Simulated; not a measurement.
**Run report: Sc5AlN6, band-structure calculation**

Sc5AlN6 (P-3m1, 12 atoms in the cell), computed with DFT PBE, scalar-relativistic, plane waves, PAW, no spin polarisation.

The structure was made by a generator, so it may or may not be a known phase.

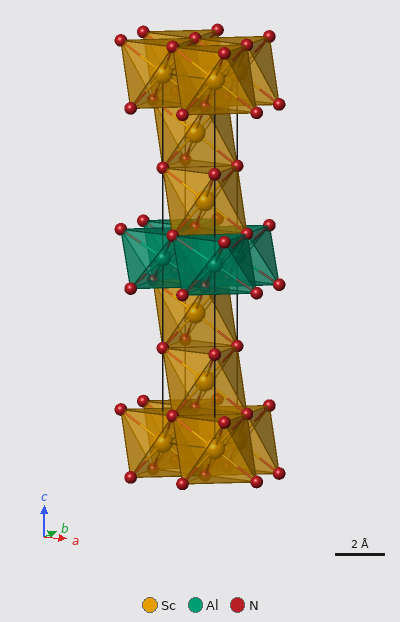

The input geometry (polyhedral view of the cell of the calculation, seen slightly off an axis; polyhedra are completed across the faces of the cell). An atom can appear more than once, as a periodic image.

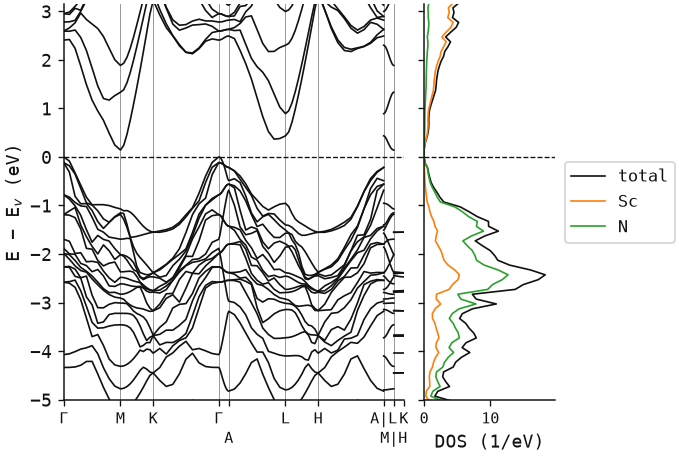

Band structure along Γ–M–K–Γ–A–L–H–A|L–M|H–K and density of states (projected on Löwdin-orthogonalised atomic shells), with energies from the valence-band top. There is a gap of 0.14 eV on this path, indirect, from Γ to M.

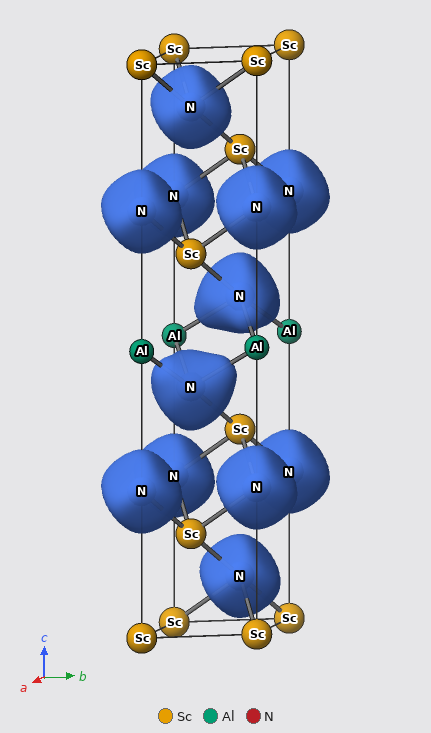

Isosurface of the ELF at 0.6 (blue), seen slightly off an axis. Core shells and regions of very low density are left out. Sticks mark near contacts. The outline is the cell set on symmetry axes. Values along some short contacts: Al–N (2.14 Å): the ELF is about 0.80 at the midpoint. Sc–N (2.24 Å): the ELF is about 0.20 at the midpoint. The plotted fields are those of the smooth pseudo-waves, so they aren't physical inside the PAW spheres.

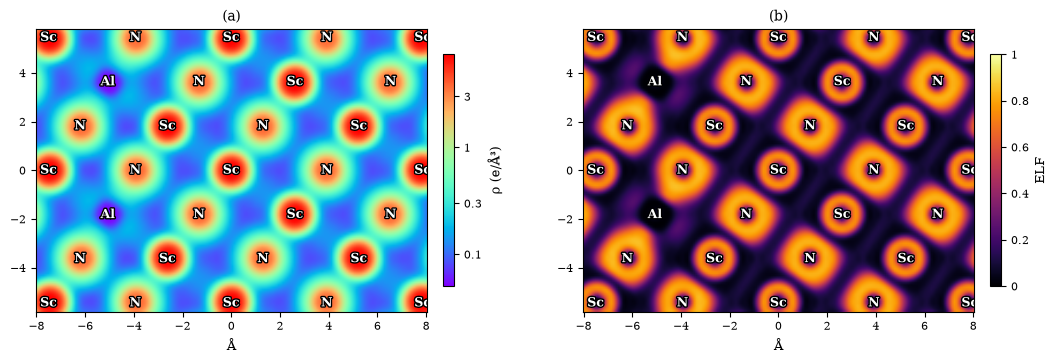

(a) valence charge density (pseudo); (b) ELF on the (110) plane of the conventional cell. Al–N (2.14 Å): ρ at the midpoint is about 0.43 e/Å³; the ELF is about 0.80 at the midpoint. Sc–N (2.24 Å): ρ is about 0.41 e/Å³ halfway; the ELF is about 0.20 at the midpoint. Away from the nuclei the density in this plane falls to 0.08 e/Å³ at its lowest. The strong features right at Sc lie inside the PAW spheres (semicore, d or f shells) and say nothing about bonding.

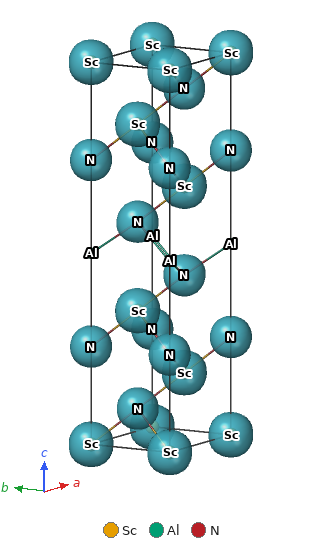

Isosurface of the valence charge density (pseudo) at 0.8 e/Å³ (cyan), seen at an oblique angle. Sticks mark near contacts. The outline is the cell set on symmetry axes. At this value the density breaks into separate islands; it holds about 65 % of the electrons treated as valence (semicore included). It is pinched off along the Al–N (2.14 Å) and Sc–N (2.24 Å) contacts. On the grid the lowest density along these lines, outside the cores, is 0.33 e/Å³ (Al–N, 2.14 Å) and 0.41 e/Å³ (Sc–N, 2.24 Å).

These pictures come from the run below.

Input file:
```yaml
crystal:
  lattice:
    - [3.1471205252, 0.0, 0.0]
    - [-1.5735602626, 2.7254863236, 0.0]
    - [0.0, 0.0, 15.361785309]
  atoms:
    - { symbol: Sc, position: [0.3333333333, 0.6666666667, 0.8294803344] }
    - { symbol: Sc, position: [0.6666666667, 0.3333333333, 0.6587429112] }
    - { symbol: Sc, position: [0.3333333333, 0.6666666667, 0.3412570888] }
    - { symbol: Sc, position: [0.6666666667, 0.3333333333, 0.1705196656] }
    - { symbol: Sc, position: [0.0, 0.0, 0.0] }
    - { symbol: Al, position: [0.0, 0.0, 0.5] }
    - { symbol: "N", position: [0.0, 0.0, 0.7441588808] }
    - { symbol: "N", position: [0.3333333333, 0.6666666667, 0.5736765987] }
    - { symbol: "N", position: [0.6666666667, 0.3333333333, 0.4263234013] }
    - { symbol: "N", position: [0.0, 0.0, 0.2558411192] }
    - { symbol: "N", position: [0.3333333333, 0.6666666667, 0.0852735684] }
    - { symbol: "N", position: [0.6666666667, 0.3333333333, 0.9147264316] }
basis:
  ecutwfc: 420
kpoints:
  mp_grid: { grid: [12, 12, 4] }
  band_path:
    path:
      - [[0.0, 0.0, 0.0], [0.5, 0.0, 0.0], [0.33333333, 0.33333333, 0.0], [0.0, 0.0, 0.0], [0.0, 0.0, 0.5], [0.5, 0.0, 0.5], [0.33333333, 0.33333333, 0.5], [0.0, 0.0, 0.5]]
      - [[0.5, 0.0, 0.5], [0.5, 0.0, 0.0]]
      - [[0.33333333, 0.33333333, 0.5], [0.33333333, 0.33333333, 0.0]]
    npoints: 10
hamiltonian:
  xc: pbe
scf:
  occupations: { method: gaussian, width: 0.01 }
  n_extra_bands: 30
output:
  forces: true
  stress: true
  eigenvalues: true
  populations: true
  dos: { projected: true, de: 0.02, nscf_kmesh: { grid: [15, 15, 5] } }
  bader: false
  write_density: true
  write_potential: true
  elf: true
  volumetric_format: npy
```

Command:
```bash
dft run input.yaml --threads 1 --pin off --max-ram 2560MiB --backend cpu --events-out ev --progress --plain --runs-dir out
```

The program's output:
```
scf.n_extra_bands = 30 over 44 filled bands (N_el = 88.0): the run solves 74 bands
Engine: dft, x86_64-unknown-linux-gnu
Pseudopotentials: kind: paw
Pseudopotential: Sc, paw, valence charge 11, recommended cutoff 420 eV (normal), Sc.paw
Pseudopotential: Al, paw, valence charge 3, recommended cutoff 420 eV (normal), Al.paw
Pseudopotential: N, paw, valence charge 5, recommended cutoff 420 eV (normal), N.paw
Functional definition: PBE
  parameter kappa = 0.804
  parameter beta = 0.06672455060314922
  exchange = pbe_x(kappa = kappa, mu = beta*pi^2/3)
  correlation = pbe_c(beta = beta)
Crystal: 12 atoms, lattice volume = 131.765 Å³
Basis set: ecut = 420 eV, 2547 PW (Γ), exchange–correlation on 48×48×216 points (8 copies of the dense FFT grid, shifted against one another)
Bands: 74, of which v1, the nominal top of the filled ones, is band 44 counted from 1 (43 counted from 0)
Symmetry: 12 space group operations
Space group: P-3m1 (ITA 164), of the structure as read, at distance tolerance 5.1e-5 Å
k-points: 69 of 576
Non-local potential: Sc, projectors of the file, l = 0: 3, l = 1: 2, l = 2: 3, l = 3: 1
Non-local potential: Al, projectors of the file, l = 0: 2, l = 1: 2, l = 2: 1
Non-local potential: N, projectors of the file, l = 0: 2, l = 1: 2, l = 2: 1
PAW form: soft (Blöchl's): semilocal exchange-correlation on the pseudo side does not see the compensation charge
PAW one-centre angular grid: Sc, 590 points (default); XC on 64 Gauss nodes
PAW one-centre angular grid: Al, 110 points (default); XC on 64 Gauss nodes
PAW one-centre angular grid: N, 110 points (default); XC on 64 Gauss nodes
Initial density: superposition of atomic densities (neutral atoms: chi_scale 0, normalization atom), corrected by the library's trained network
Initial wavefunctions: pseudopotential atomic-orbital guess
Functional: x = pbe(κ = 0.804, μ = 0.2195149727645171), c = pbe(β = 0.06672455060314922)
SCF iter   1: F=—  HF=-13541.550032 eV  |F-HF|=—  |Δ(HF+E_count)|=         —  Δρ=2.48e-3  dr2=8.05e-2  ethr=1.77e-3  ⟨swp⟩=5.0  Hψ=18260  notcnv=0  defer=441
preconditioner: auto → Resta (q_TF=auto, 2.551 Å⁻¹)  ε∞=3.2  [insulator: Δε(μ)=0.209 eV  Ē_g=19.159 eV  σ=0.010 eV  W_gap=1.00  n_scr=42 (ndim 8)  ℏωp=28.6 eV  f_vac=0.000  D(μ)=0.00/eV (n_scr^D=0)  ε∞_Penn≈3.2]
SCF iter   2: F=—  HF=-13541.541108 eV  |F-HF|=—  |Δ(HF+E_count)|=   8.92e-3  Δρ=1.40e-3  dr2=2.33e-2  ethr=9.15e-5  ⟨swp⟩=1.0  Hψ=5935  notcnv=0  defer=1505
SCF iter   3: F=—  HF=-13541.537934 eV  |F-HF|=—  |Δ(HF+E_count)|=   3.17e-3  Δρ=3.39e-4  dr2=1.52e-4  ethr=2.65e-5  ⟨swp⟩=2.0  Hψ=4935  notcnv=0  defer=1670
SCF iter   4: F=—  HF=-13541.537913 eV  |F-HF|=—  |Δ(HF+E_count)|=   2.01e-5  Δρ=8.98e-5  dr2=8.50e-6  ethr=1.73e-7  ⟨swp⟩=2.0  Hψ=5744  notcnv=0  defer=1678
SCF iter   5: F=—  HF=-13541.537922 eV  |F-HF|=—  |Δ(HF+E_count)|=   8.93e-6  Δρ=1.39e-5  dr2=1.55e-7  ethr=9.66e-9  ⟨swp⟩=2.1  Hψ=7034  notcnv=0  defer=1678
SCF iter   6: F=-13541.537922 eV  HF=-13541.537922 eV  |F-HF|=2.18e-9  |Δ(HF+E_count)|=   7.43e-8  Δρ=2.48e-6  dr2=8.78e-9  ethr=1.14e-10  ⟨swp⟩=13.3  Hψ=29900  notcnv=0
SCF 1 converged in 6 iterations: F = -13541.537922 eV  dr2 = 8.78e-9
  greatest PAW one-centre occupation: 0.998 electrons in one spin orbital (limit 2), on the Sc atom at site 2 (counted from 0), in its partial waves of l = 0
NSCF: frozen V_eff on 93 k-points
NSCF: frozen V_eff on 119 k-points
SCF converged after 6 iterations
Free energy (F): -13541.537922 eV
Harris-Foulkes:  -13541.537922 eV  (|F-HF|=2.18e-9)
Internal energy: -13541.537922 eV  (E = F + TS)
E sigma→0 (E₀):  -13541.537922 eV
Fermi energy:    12.427697 eV
--- Per-component energies (eV) ---
  E_band       = -457.611460
  E_kinetic    = 2133.074642
  E_local      = -4903.736319  (includes V_loc(G=0)·N_el)
  E_nonlocal   = 678.997568
  E_hartree    = 1738.405932
  E_xc         = -937.089245
  E_vxc        = -1153.617652  (∫ρ·V_xc dr)
  E_paw        = -6002.075328  (= ΣΔE_a)
  E_vpaw       = -689.140088  (= ΣTr[D̂ρ^β])
  E_aug_tail   = 0.000590  (compensation charges beyond the density's cutoff)
  E_ewald      = -6249.115762
  E_smearing   = -0.000000  (= −TS)
  E_closure    = 0.000000  (closes the sum)
  Σ components = -13541.537922   (vs F -13541.537922, Δ=0.00e0)
--- Forces (eV/Å), atoms counted from 1 ---
  atom   1  Sc    -0.00000000    -0.00000000    -0.00385499
  atom   2  Sc     0.00000000    -0.00000000    -0.00555319
  atom   3  Sc     0.00000000     0.00000000     0.00555319
  atom   4  Sc    -0.00000000     0.00000000     0.00385499
  atom   5  Sc     0.00000000    -0.00000000     0.00000000
  atom   6  Al    -0.00000000    -0.00000000     0.00000000
  atom   7  N      0.00000000    -0.00000000     0.00501451
  atom   8  N     -0.00000000     0.00000000     0.00442548
  atom   9  N      0.00000000    -0.00000000    -0.00442548
  atom  10  N      0.00000000     0.00000000    -0.00501451
  atom  11  N      0.00000000     0.00000000    -0.00240806
  atom  12  N      0.00000000    -0.00000000     0.00240806
  max |Σ_I F_I| component: 6.95e-17 eV/Å
--- Stress (GPa, compression-positive) ---
       -0.000204      -0.000000       0.000000
        0.000000      -0.000204       0.000000
        0.000000       0.000000      -0.009550
  P = ⅓ Tr σ = -0.0033 GPa (-0.033 kbar)
--- Band table (eV; the first three rows and the last of 69) ---
  k-point 0: bands = ["-35.9942", "-35.9940", "-35.8565", "-35.8265", "-35.7904", "-14.9326", "-14.8776", "-14.7007", "-14.4913", "-14.4076", "-14.4076", "-14.4076", "-14.4076", "-14.3047", "-14.2690", "-14.2690", "-14.2548", "-14.2548", "-14.2329", "-14.2329", "-2.8136", "-1.5846", "-1.5172", "-0.6877", "-0.5216", "0.0667", "6.9052", "8.0202", "8.2840", "9.7762", "9.7762", "10.0917", "10.0917", "10.3673", "10.3673", "10.4719", "10.6599", "11.1670", "11.1670", "11.5771", "11.5771", "12.2386", "12.2386", "12.3571", "14.7632", "14.9490", "14.9490", "15.1352", "15.3084", "15.3084", "15.7258", "15.7335", "15.7335", "16.0118", "16.3413", "16.3413", "16.3580", "16.3580", "16.8508", "16.8508", "16.8851", "17.1229", "17.1229", "17.1296", "18.0831", "18.2071", "18.2071", "18.9014", "19.1760", "19.1760", "19.6134", "20.1006", "20.1006", "20.2809"]
  k-point 1: bands = ["-35.9942", "-35.9940", "-35.8565", "-35.8265", "-35.7904", "-14.9341", "-14.8750", "-14.7025", "-14.4903", "-14.4076", "-14.4076", "-14.4075", "-14.4075", "-14.3051", "-14.2690", "-14.2690", "-14.2548", "-14.2548", "-14.2329", "-14.2329", "-2.8126", "-1.6810", "-1.3574", "-0.8744", "-0.3643", "0.0314", "6.9551", "7.7186", "8.6897", "9.7923", "9.7923", "9.9169", "10.0284", "10.0284", "10.4601", "10.4601", "11.0480", "11.0480", "11.1978", "11.6900", "11.6900", "12.1967", "12.1967", "12.1979", "14.8054", "14.9657", "14.9657", "15.1497", "15.2799", "15.2799", "15.5892", "15.7554", "15.7554", "16.1841", "16.3066", "16.3066", "16.3823", "16.3823", "16.8401", "16.8516", "16.8516", "17.0713", "17.1376", "17.1376", "18.1301", "18.1684", "18.1684", "18.8759", "19.2237", "19.2237", "19.6429", "20.0767", "20.0767", "20.2331"]
  k-point 2: bands = ["-35.9941", "-35.9941", "-35.8565", "-35.8265", "-35.7904", "-14.9354", "-14.8726", "-14.7044", "-14.4892", "-14.4076", "-14.4076", "-14.4075", "-14.4075", "-14.3054", "-14.2690", "-14.2690", "-14.2548", "-14.2548", "-14.2329", "-14.2329", "-2.8115", "-1.7246", "-1.1466", "-1.1042", "-0.2498", "-0.0218", "7.0236", "7.5317", "9.1770", "9.3848", "9.8149", "9.8149", "9.9733", "9.9733", "10.5590", "10.5590", "10.9309", "10.9309", "11.6705", "11.7954", "11.7954", "11.8664", "12.1400", "12.1400", "14.8478", "14.9847", "14.9847", "15.1745", "15.2508", "15.2508", "15.4835", "15.7741", "15.7741", "16.3213", "16.3213", "16.3530", "16.3536", "16.3536", "16.7325", "16.8607", "16.8607", "17.0423", "17.1493", "17.1493", "18.1314", "18.1314", "18.1683", "18.8584", "19.2714", "19.2714", "19.6626", "20.0509", "20.0509", "20.2190"]
  k-point 68: bands = ["-35.9107", "-35.9107", "-35.7493", "-35.7493", "-35.7403", "-14.8134", "-14.8072", "-14.8034", "-14.8034", "-14.7375", "-14.7375", "-14.6577", "-14.6364", "-14.6364", "-14.6039", "-14.5208", "-14.5208", "-14.3838", "-14.3838", "-14.3679", "-0.6332", "-0.6332", "-0.2118", "-0.2118", "-0.1954", "-0.1954", "6.5186", "7.9072", "7.9072", "8.3137", "8.6758", "8.6758", "8.6833", "9.1900", "9.1900", "9.5711", "9.5889", "9.5889", "9.9085", "9.9496", "9.9796", "9.9796", "10.8048", "10.8048", "15.7073", "15.7575", "15.7865", "15.7865", "16.1132", "16.1132", "16.6567", "16.6567", "16.6651", "16.8763", "17.0358", "17.0358", "17.5080", "17.5098", "17.5098", "17.7363", "18.4085", "18.5583", "18.5583", "18.8806", "18.8806", "19.2245", "19.4369", "19.6155", "19.6155", "20.9643", "22.5135", "22.5135", "23.0162", "23.2676"]
--- Löwdin populations: 12 sites ---
  site symbol       q [e]
     0     Sc     10.1059
     1     Sc     10.0563
     2     Sc     10.0563
     3     Sc     10.1059
     4     Sc     10.1090
     5     Al      2.1022
     6      N      5.8340
     7      N      5.8879
     8      N      5.8879
     9      N      5.8340
    10      N      5.8374
    11      N      5.8374
  spilling = 0.003929 (of n_electrons = 88.000000)
```

File populations.tsv:
```
# site	symbol	l	j	q
# orbitals = lowdin
# n_electrons = 88.000000
# spilling = 0.003929
0	Sc	0_3S	-	1.942861
0	Sc	0_4S	-	0.414738
0	Sc	1_3P	-	5.987090
0	Sc	2_3D	-	1.761176
1	Sc	0_3S	-	1.933184
1	Sc	0_4S	-	0.396856
1	Sc	1_3P	-	5.985137
1	Sc	2_3D	-	1.741140
2	Sc	0_3S	-	1.933184
2	Sc	0_4S	-	0.396856
2	Sc	1_3P	-	5.985137
2	Sc	2_3D	-	1.741140
3	Sc	0_3S	-	1.942861
3	Sc	0_4S	-	0.414738
3	Sc	1_3P	-	5.987090
3	Sc	2_3D	-	1.761176
4	Sc	0_3S	-	1.943036
4	Sc	0_4S	-	0.416041
4	Sc	1_3P	-	5.987093
4	Sc	2_3D	-	1.762789
5	Al	0_3S	-	0.575079
5	Al	1_3P	-	1.527115
6	N	0_2S	-	1.551416
6	N	1_2P	-	4.282591
7	N	0_2S	-	1.500924
7	N	1_2P	-	4.386999
8	N	0_2S	-	1.500924
8	N	1_2P	-	4.386999
9	N	0_2S	-	1.551416
9	N	1_2P	-	4.282591
10	N	0_2S	-	1.553149
10	N	1_2P	-	4.284277
11	N	0_2S	-	1.553149
11	N	1_2P	-	4.284277
```

Results in brief:

- outcome: converged
- space group (tolerance 0.01 Å): P-3m1 (164)
- electrons treated: 88
- free energy: −13541.5379 eV
- Fermi energy: 12.428 eV
- gap on the k-point mesh: 0.14 eV
- gap on the band path: 0.14 eV
- pressure: 0.00 GPa
- largest force (length of the vector): 0.006 eV/Å
- hardware: 1 thread of Intel Xeon @ 2.50GHz (Skylake/Cascade Lake), 189 GiB of memory available, shared host
- wall time: 3 min
- peak memory: 0.98 GiB
